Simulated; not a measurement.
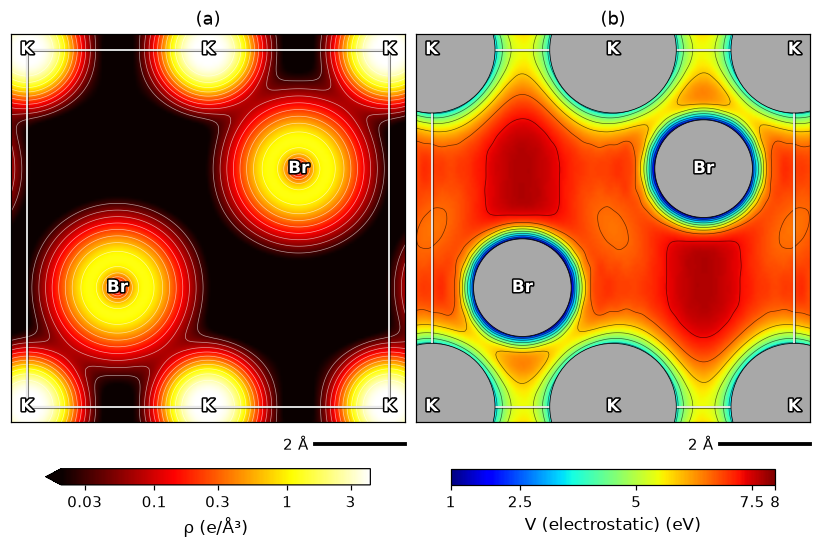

*KBr. (a) valence pseudo-density; (b) electrostatic potential energy of an electron on the (110) plane of the conventional cell. Grey discs cover the atomic cores in the potential map.*

Space group P6₃/mmc; started from the NiAs prototype, which need not be the ambient phase.

Theory: DFT, PBE with spin-orbit coupling, plane waves, PAW.

```
K Br
1.0
     4.55930    0.00000    0.00000
    -2.27965    3.94847    0.00000
     0.00000    0.00000    8.02007
K Br
2 2
Cartesian
  0.0000 0.0000 0.0000
  0.0000 0.0000 4.0100
  0.0000 2.6323 2.0050
  2.2797 1.3161 6.0151
```

Question: What does the map show?

Answer:
- The section cuts through K and Br sites.
- K–Br (3.31 Å): the density is about 0.09 e/Å³ at the midpoint, with its minimum of 0.07 e/Å³ about 1.5 Å from K.
- Between the atoms the lowest density in this plane is 0.005 e/Å³.
- Outside the cores the potential energy rises away from the atoms and is highest about 2.1 Å from the nearest atoms; its zero is arbitrary.

Question: Does the calculation make it a metal, or give it a gap?

Answer: It is gapped, with a Kohn–Sham gap of 4.2 eV on the k-point mesh, an upper bound to the gap of this method.

The run behind this (4 atoms in its input) took 37 s on 2 threads of Intel Xeon at 2.5 GHz (Skylake/Cascade Lake), with a peak memory of 0.65 GiB. The command was `dft run input.yaml --threads 2 --pin off --max-ram 2211MiB --backend cpu --events-out ev --progress --plain --runs-dir out`. The host was shared with other jobs. The program was a development build.
